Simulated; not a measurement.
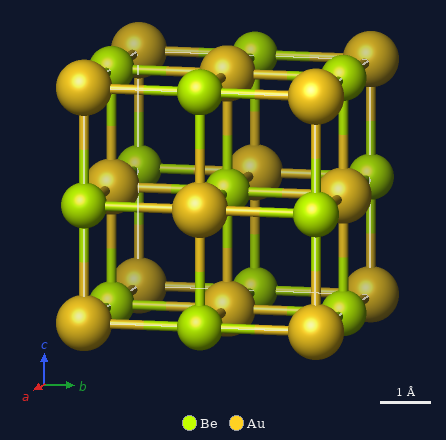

The figure gives a ball-and-stick picture of the atoms, viewed slightly off an axis. The outline marks the conventional unit cell. Cell: a = 4.86 Å, b = 4.86 Å, c = 4.86 Å, α = 90.00°, β = 90.00°, γ = 90.00°.

It goes back to a random cell made by a generator, so it need not be a real form of the compound. Earlier steps of the study may have refined or changed the cell and positions. It was the input of a calculation with the program.

Characterise what is shown.

Answer. Chemical formula BeAu. Space group: Fm-3m (No. 225). Lattice: face-centred cubic. Prototype: rock salt (NaCl type). The cell comprises 4 formula units: 4 Be, 4 Au. Each Be atom has six Au in an octahedral arrangement at about 2.4 Å around it. Au bonds to six Be in an octahedral arrangement at about 2.4 Å. The bonds build a three-dimensional framework.

Setup: unnamed code, DFT PBE, scalar-relativistic, plane waves, PAW; 420 eV cutoff, k-points about 0.11 Å⁻¹ apart, Gaussian smearing of 0.1 eV, no spin polarisation.

Classify it as metallic or gapped, with the value.

Answer. No gap: in this calculation bands cross the Fermi level.

How charged are the atoms, by the Bader scheme?

Answer. Be +1.42 e; Au -1.42 e.

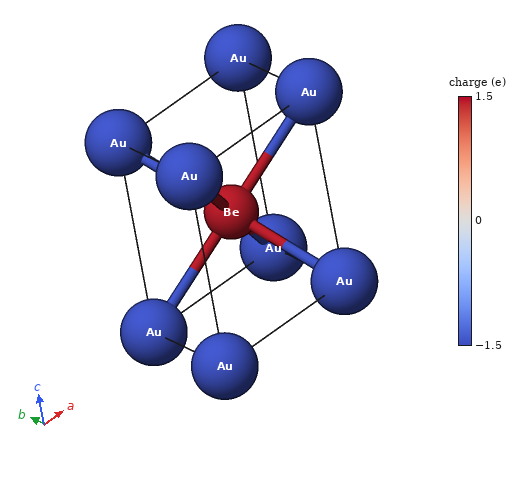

The atoms coloured by those charges. The run's cell of 2 atoms is drawn, so axes and origin can differ from the first picture.

Is this an equilibrium geometry for the method given?

Answer. Yes. All forces vanish to within 0.01 eV/Å. The pressure is 0.0 GPa, close to zero.

Cost: the PBE single point behind this (2 atoms in its input) took 23 s on one thread of Arm Neoverse V1, with a peak memory of 0.39 GiB. Launch command: `dft run input.yaml --threads 1 --pin off --max-ram 2048MiB --backend cpu --events-out ev --progress --plain --runs-dir out`. The host was shared, so the time is rough. The program was a development build.
